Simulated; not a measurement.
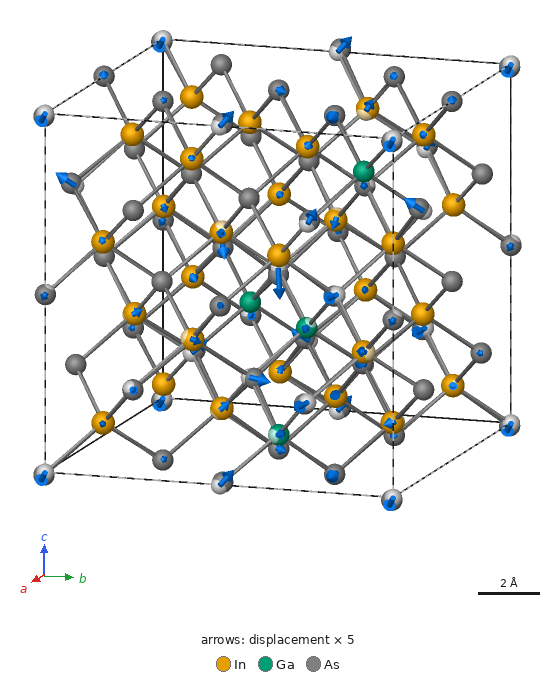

This is a relaxation of solid In28Ga4As32 (a generated structure, set up in P1). The starting structure is drawn faded, the final one solid; blue arrows show the displacements, 5 times their true length.

A ball-and-stick model of the cell of the calculation (origin shifted), seen slightly off an axis.

Level of theory: DFT, PBEsol, PAW, plane waves. Set-up: plane-wave cutoff 420 eV; k-point mesh 1 × 1 × 1; mesh shifted by (0.25, 0.25, 0.25); no spin polarisation; cell relaxed at fixed shape; force threshold 0.03 eV/Å; at most 80 steps.

Atoms of which element are displaced furthest, and by how much?

Answer. Arsenic: up to 0.22 Å, against 0.10 Å for indium.

Describe the change and its energy.

Answer. The largest move relative to the cell is that of an As atom, 0.22 Å along −c. Largest moves by element: As 0.22 Å, In 0.10 Å, Ga 0.08 Å. The drawn cell changes as follows: a = b = c 12.072 → 12.065 Å (−0.1 %); the volume changes by −0.2 %. Some distances before and after: As–Ga 2.680 → 2.472 Å, As–Ga 2.627 → 2.468 Å, As–Ga 2.646 → 2.493 Å, As–Ga 2.648 → 2.513 Å. Bond angles that change, for instance: Ga–As–Ga 108.2° → 114.4°, Ga–As–Ga 108.8° → 115.0°, In–As–In 111.3° → 105.5°. The space group stays P1 (No. 1). After 4 geometry steps the energy has fallen by 22.5 meV per atom. The largest force component goes from 1.4 to 0.018 eV/Å. The pressure goes from 0.30 to 0.00 GPa.

Cost: the run behind this (64 atoms in its input) took 11 s of wall time on one NVIDIA GB300 GPU, with 8 threads of Arm Neoverse V2. Launch command: `dft run in.yaml --threads 8 --pin off --max-ram 118750MiB --runs-dir r --events-out ev --progress --plain --backend cuda --devices 0,`. The host was shared, so the time is rough. The program was a development build.
